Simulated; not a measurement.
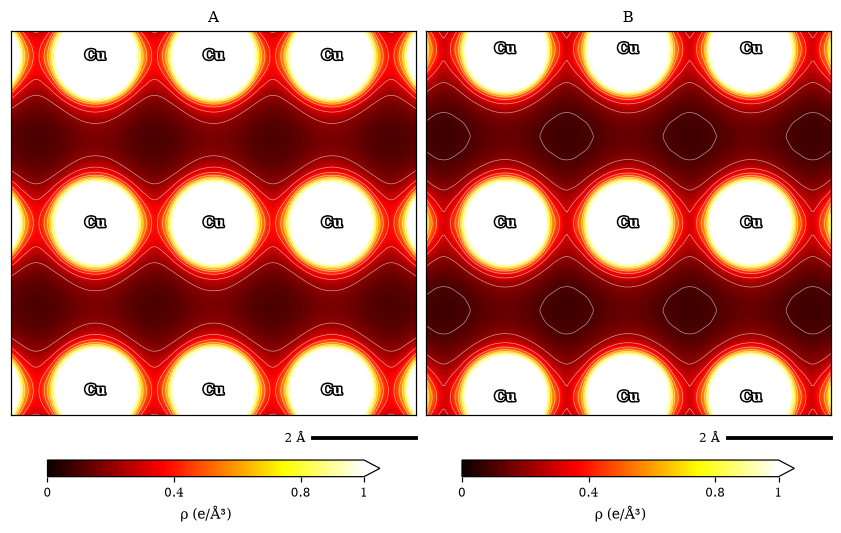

Cu. The valence pseudo-density of two cells that differ in size, on the (101) plane of each (indices in the axes of the calculation cell), at one length scale and on one colour scale: B has 13.6 Å³ an atom and A 12.1.

These are results of an electronic-structure code, DFT, LDA (PW92), plane waves (420 eV) with PAW, scalar-relativistic, not measurements.

The density is the valence pseudo-density of a PAW calculation; it isn't the true density close to the nuclei.

The larger cell:

```xyz
1
Lattice="2.3873 0.0000 0.0000 0.0000 2.3873 0.0000 0.0000 0.0000 2.3873" Properties=species:S:1:pos:R:3 pbc="T T T"
Cu    0.0000    0.0000    0.0000
```

The smaller cell: a = 2.295 Å, b = 2.295 Å, c = 2.295 Å, α = 90.00°, β = 90.00°, γ = 90.00°.

**What does the compression do to the bonding and the properties?**

From the larger cell to the smaller, the shortest Cu–Cu contact goes from 2.39 to 2.30 Å, and the density at its midpoint from 0.3 to 0.38 e/Å³; the pressure goes from −9 to 6 GPa.

Timing: of two timed runs behind this, the shorter needed 1 s of wall time and the longer 1.1 s, on 2 threads of Arm Neoverse V1. The hosts were shared with other jobs. The program was a development build.
